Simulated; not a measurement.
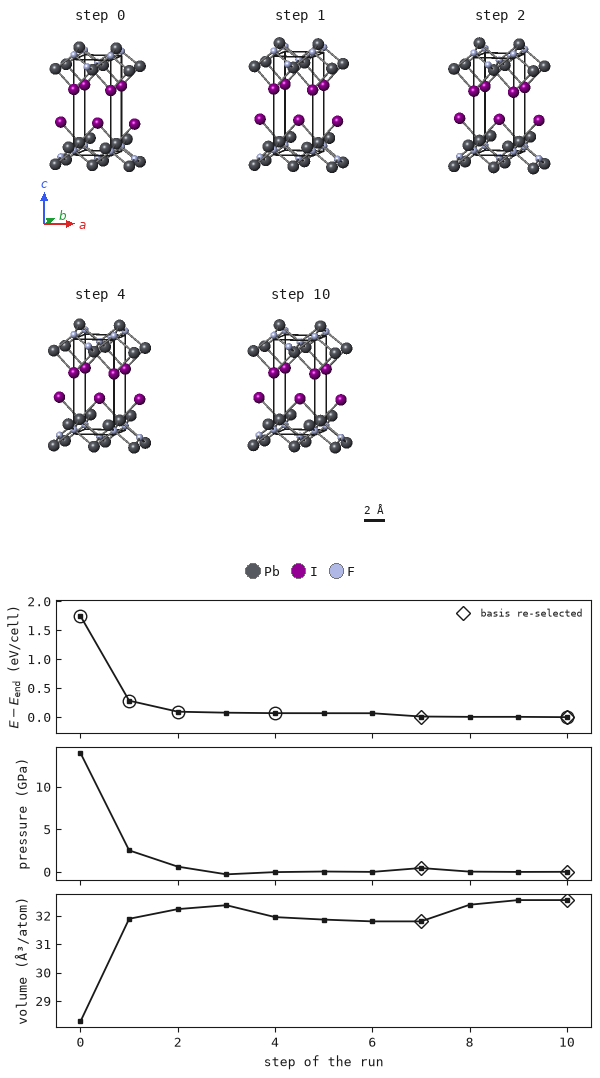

Frames of a relaxation of a crystal of PbIF (built on the AlClO-59 type type), marked on the history of the run. A ball-and-stick model of the cell of the calculation, seen slightly off an axis.

Method: DFT, PBEsol, plane waves, PAW. (plane-wave cutoff 420 eV; k-point mesh 6 × 6 × 2; occupations fermi dirac; smearing width 0.03 eV; no spin polarisation; cell and atoms relaxed; force threshold 0.01 eV/Å; at most 120 steps)

Q: What happens along the run?

A: Over 8 accepted moves (10 points after the start) the energy falls by 1.748 eV per cell of the calculation. The largest force component goes from 2.2 to 0.0055 eV/Å. Pressure: 14.00 GPa at the start and 0.01 GPa at the end. The SCF was repeated twice at an unchanged geometry on a basis and grid sized afresh for the cell, which shifted the energy by 56.8 meV per cell of the calculation at most. The largest moves relative to the cell, 0.37 Å, are those of I atoms. Largest moves by element: I 0.37 Å, Pb 0.23 Å, F 0.04 Å. The volume changes by +15.1 %, with a 3.880 → 4.305 Å (+11.0 %), b 4.469 → 4.690 Å (+4.9 %), c 9.788 → 9.675 Å (−1.2 %). Near-neighbour distances that change, for instance: F–Pb 2.446 → 2.720 Å, I–Pb 2.832 → 3.067 Å, F–Pb 2.299 → 2.478 Å. Bond angles that change, for instance: F–Pb–F 152.9° → 142.3°, Pb–F–Pb 152.9° → 142.3°, I–Pb–F 99.8° → 103.3°. The space group stays Pmmn (No. 59). The run took 95 s on 2 threads of Arm Neoverse V1, on a shared host, peak memory 0.58 GiB. Energy changes below include the shifts from bases selected anew. From step 0 to 1: I atoms move most (0.18 Å), volume +12.8 %, energy −1.463 eV per cell of the calculation. From step 1 to 2: Pb atoms move most (0.14 Å), volume +1.1 %, energy −0.191 eV per cell of the calculation. From step 2 to 4: I atoms move most (0.10 Å), volume −0.9 %, energy −25.4 meV per cell of the calculation. From step 4 to 10: I atoms move most (0.03 Å), volume +1.9 %, energy −69.2 meV per cell of the calculation.

| step | E − E(0), meV/atom | largest force component, eV/Å | pressure, GPa | volume, Å³/atom | note |
| --- | --- | --- | --- | --- | --- |
| 0 | 0.00 | 2.2092 | 14.00 | 28.288 |  |
| 1 | -243.82 | 0.7586 | 2.54 | 31.896 |  |
| 2 | -275.57 | 0.1763 | 0.62 | 32.237 |  |
| 3 | -278.48 | 0.0714 | -0.28 | 32.374 |  |
| 4 | -279.80 | 0.0163 | -0.02 | 31.956 |  |
| 5 | -279.93 | 0.0170 | 0.05 | 31.868 |  |
| 6 | -280.03 | 0.0067 | 0.00 | 31.805 |  |
| 7 | -289.49 | 0.0102 | 0.46 | 31.805 | same geometry, new basis |
| 8 | -290.49 | 0.0259 | 0.03 | 32.391 |  |
| 9 | -290.45 | 0.0059 | 0.00 | 32.555 |  |
| 10 | -291.34 | 0.0055 | 0.01 | 32.555 | same geometry, new basis |
